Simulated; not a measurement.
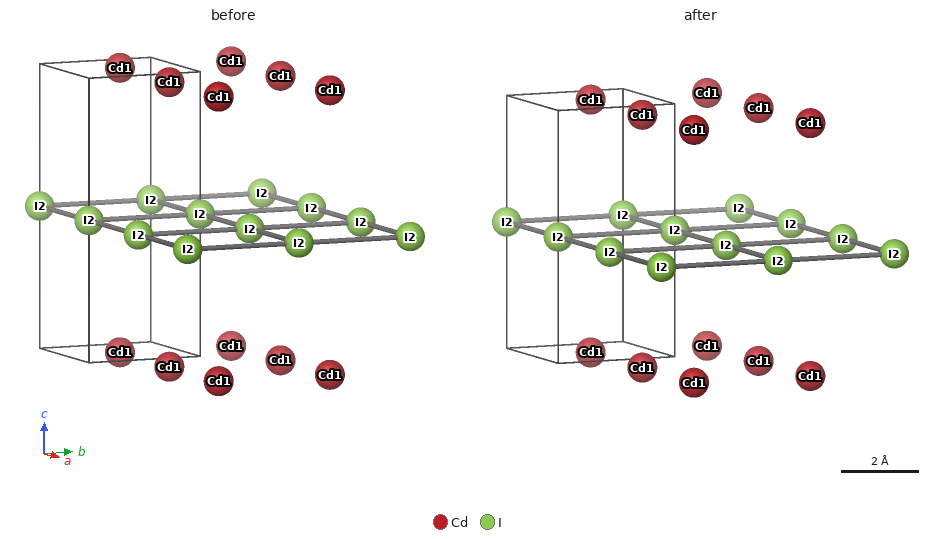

The structure of crystalline CdI (a generated structure, set up in P4/mmm) (coarse preliminary run) before (left) and after (right) a relaxation, at one scale.

Style: ball-and-stick. Shown: the cell of the calculation, repeated 3 × 2 × 1 with one cell outlined, slightly off an axis.

The calculation used an electronic-structure code, DFT PBE, scalar-relativistic, plane waves, PAW.

Input file:
```yaml
crystal:
  lattice:
    - [3.16546583, 0.0, 0.0]
    - [0.0, 3.16546583, 0.0]
    - [0.0, 0.0, 7.4638896]
  atoms:
    - { symbol: Cd, position: [0.5, 0.5, 0.0] }
    - { symbol: I, position: [0.0, 0.0, 0.5] }
basis:
  ecutwfc: 420
kpoints:
  mp_grid: { grid: [6, 6, 4] }
hamiltonian:
  xc: pbe
scf:
  occupations: { method: gaussian, width: 0.1 }
  lower_state_search: "off"
output:
  forces: true
  stress: true
  eigenvalues: true
relax:
  adjacent_minimum: "off"
  f_tol: 0.04
  max_steps: 70
  cell: { stress_tol: 0.4 }
```

Command:
```bash
dft run input.yaml --threads 1 --pin off --max-ram 2560MiB --backend cpu --events-out ev --progress --plain --runs-dir out
```

**Summarise the run.**

The atoms keep their places relative to the cell (all moves are under 0.005 Å). Cell: a = b 3.165 → 3.312 Å (+4.6 %), c 7.464 → 6.633 Å (−11.1 %). Volume −2.7 %. Near-neighbour distances that change, for instance: I2–I2 3.165 → 3.312 Å. The space group stays P4/mmm (No. 123). After 3 accepted moves (4 points after the start) the energy has fallen by 53.1 meV per atom. All forces vanish by symmetry, so only the cell relaxes. Pressure: 1.44 GPa at the start and −0.11 GPa at the end. At 1 point the geometry stayed and the basis and grid were re-selected for the new cell (energy shift of 0.1 meV per atom at most each time).

Limits of the set-up: without a dispersion correction the spacing of layers or molecules that only dispersion holds together is unreliable.

Cost: the PBE cell relaxation behind this (2 atoms in its input) needed 8.1 s on one thread of Intel Xeon Platinum 8581C (Emerald Rapids), with a peak memory of 0.4 GiB. The host was shared, so the time is rough. The program was a development build.
